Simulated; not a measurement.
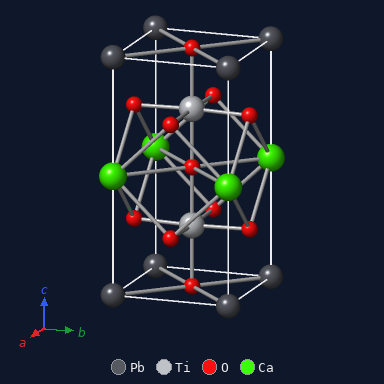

System: CaTi₂PbO₆, space group P4/mmm (No. 123) (cell built by us, not taken from a database). The picture shows the cell.

Input of the run:
```
crystal:
  lattice:
    - [3.891750553, 0.0, 0.0]
    - [0.0, 3.891750553, 0.0]
    - [0.0, 0.0, 7.7946491172]
  atoms:
    - { symbol: Pb, position: [0.0, 0.0, 0.0] }
    - { symbol: Ti, position: [0.5, 0.5, 0.2554227682] }
    - { symbol: O, position: [0.0, 0.5, 0.2611547443] }
    - { symbol: O, position: [0.5, 0.0, 0.2611547443] }
    - { symbol: O, position: [0.5, 0.5, 0.0] }
    - { symbol: Ca, position: [0.0, 0.0, 0.5] }
    - { symbol: Ti, position: [0.5, 0.5, 0.7445772318] }
    - { symbol: O, position: [0.0, 0.5, 0.7388452557] }
    - { symbol: O, position: [0.5, 0.0, 0.7388452557] }
    - { symbol: O, position: [0.5, 0.5, 0.5] }
kpoints:
  mp_grid: { grid: [6, 6, 4] }
hamiltonian:
  xc: r2scan
scf:
  occupations: { method: fixed }
dielectric: {}
```

Run as:
```bash
dft run input.yaml --threads 4 --pin off --max-ram 6451MiB --backend cpu --events-out ev --progress --plain --runs-dir out
```

How it was computed, with an electronic-structure code: Born effective charges by linear response at the zone centre, in units of the proton charge, Cartesian axes of the given cell; DFT, r2SCAN, plane waves, PAW. Level: r2SCAN, no spin polarisation.

```json
{"setting": "periodic directions", "value": "3"}
{"setting": "potentials", "value": "PAW"}
{"setting": "wave cutoff", "value": "500 eV"}
{"setting": "k mesh", "value": "6×6×4"}
```

Predict the mean Born effective charge of each atom. The cases: Pb; Ti 1; O 1; O 2; O 3; Ca; Ti 2; O 4; O 5; O 6.

Ti 1 and Ti 2 share the largest size, 7.08 e, and the charges add up to 0.00 e. O 6 is the most anisotropic: its diagonal components run from −6.38 to −1.92 e. The Born charge xx, in e, is 3.886 for Pb, 7.073 for Ti 1, −5.714 for O 1, −2.253 for O 2, −2.723 for O 3, 2.549 for Ca, 7.073 for Ti 2, −5.714 for O 4, −2.253 for O 5 and −1.922 for O 6. The Born charge zz, in e, is 3.332 for Pb, 7.098 for Ti 1, −2.227 for O 1, −2.227 for O 2, −5.110 for O 3, 2.871 for Ca, 7.098 for Ti 2, −2.227 for O 4, −2.227 for O 5 and −6.379 for O 6.

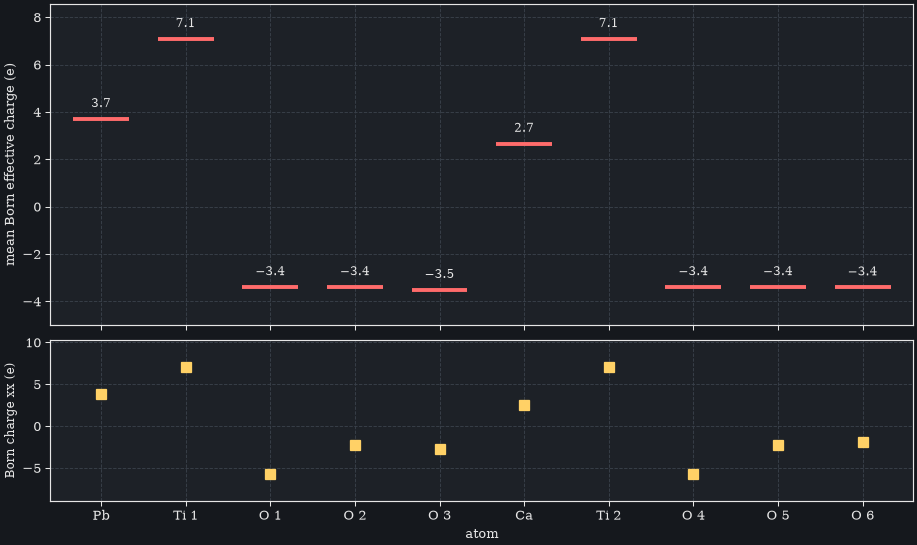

Time and hardware: the run behind this (10 atoms in its input) took 2.8 min on 4 threads of Arm Neoverse V1, with a peak memory of 2.6 GiB. The host was shared, so the time is rough. The program was a development build.
